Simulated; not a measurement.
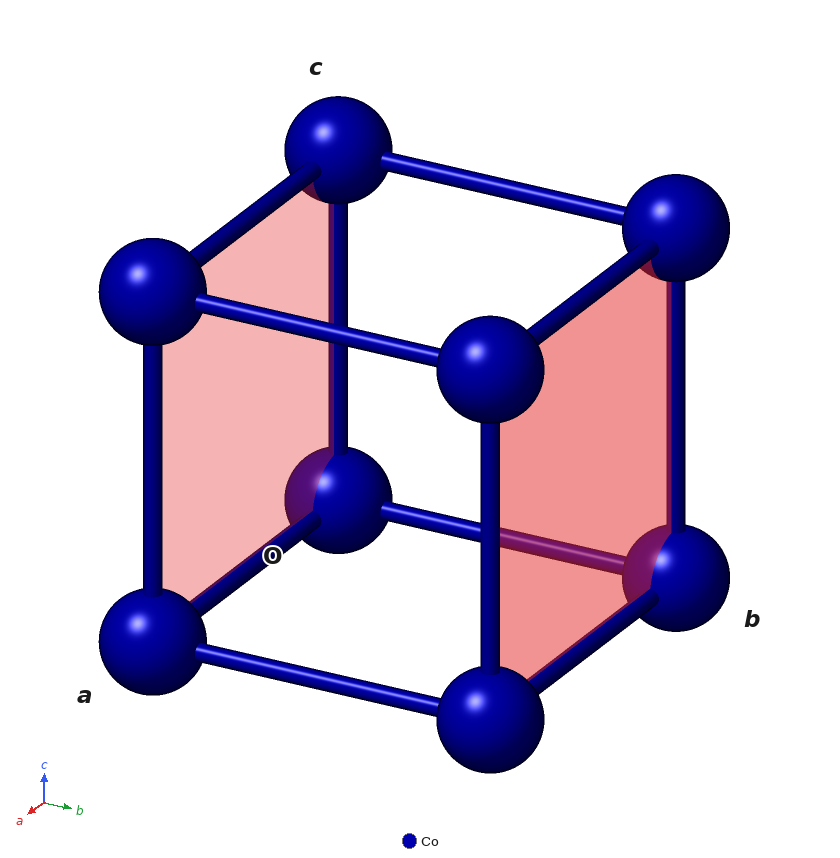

For Co, the end point of a relaxation with DFT, BLYP, plane waves (420 eV) with PAW, scalar-relativistic; the starting structure was generated, so it need not be a known form of this composition: every member of one family of equally spaced planes, hx + ky + lz = a whole number, that cuts the unit cell is shaded (one member passes through the origin O). All values are computed from the atomic coordinates in the standard setting (tolerance 0.002 Å).

a = 2.317 Å, b = 2.317 Å, c = 2.317 Å, α = 90.00°, β = 90.00°, γ = 90.00°.

**What are the Miller indices?**

(0 1 0); the opposite sign names the same planes. The member next to the origin meets the axes a never, b at 1, c never.

**What is the spacing?**

d = 2.317 Å.

**Which atoms of the cell lie in these planes (within 0.03 Å)?**

The Co atom.

**The space group is No. 221, Pm-3m. How many reflections hkl are equivalent to this one (itself included), and does it occur?**

6 reflections are equivalent in the Laue class m-3m. The space group allows the reflection.

The BLYP relaxation behind this (2 atoms in its input) took 12 s of wall time on 2 threads (processor not recorded). The program was a development build.
